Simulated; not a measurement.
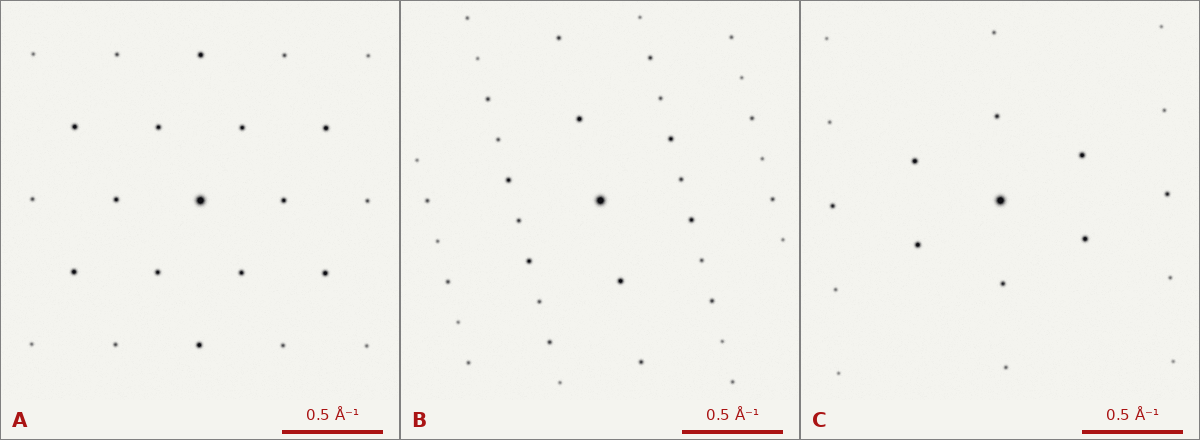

Simulated selected-area electron diffraction patterns (120 kV, kinematic approximation, thin crystal, B = 0.5 Å² for all atoms).

All three come from Pt, space group P6_3/mmc (No. 194), a = 2.757 Å, c = 4.785 Å (hexagonal axes). Structure: coordinates from a relaxation with the program, DFT PBE, scalar-relativistic, plane waves, PAW; the starting structure was generated, so it need not be a known form of this composition.

```cif
data_structure
_symmetry_space_group_name_H-M 'P6_3/mmc'
_symmetry_Int_Tables_number 194
_cell_length_a 2.7574
_cell_length_b 2.7574
_cell_length_c 4.7848
_cell_angle_alpha 90.000
_cell_angle_beta 90.000
_cell_angle_gamma 120.000
_cell_volume 31.51
loop_
_atom_site_label
_atom_site_type_symbol
_atom_site_symmetry_multiplicity
_atom_site_Wyckoff_symbol
_atom_site_fract_x
_atom_site_fract_y
_atom_site_fract_z
_atom_site_occupancy
Pt1 Pt 2 d 0.33333 0.66667 0.75000 1
```

Assign the zone axes [001], [100], [101] to A, B and C.

A is [001]: hexagonal net of 1 0 0 at d = 2.39 Å and 0 1 0 at d = 2.39 Å, at 60.0°. B is [100]: rectangular net of 0 0 1 (itself extinct) at d = 4.78 Å and 0 1 0 at d = 2.39 Å, at 90.0°. C is [101]: centred rectangular net of 0 1 0 at d = 2.39 Å and 1 0 -1 at d = 2.14 Å, at 63.4°.

Cost: the PBE cell relaxation behind this (2 atoms in its input) took 26 s of wall time on 2 threads (processor not recorded). The program was a development build.
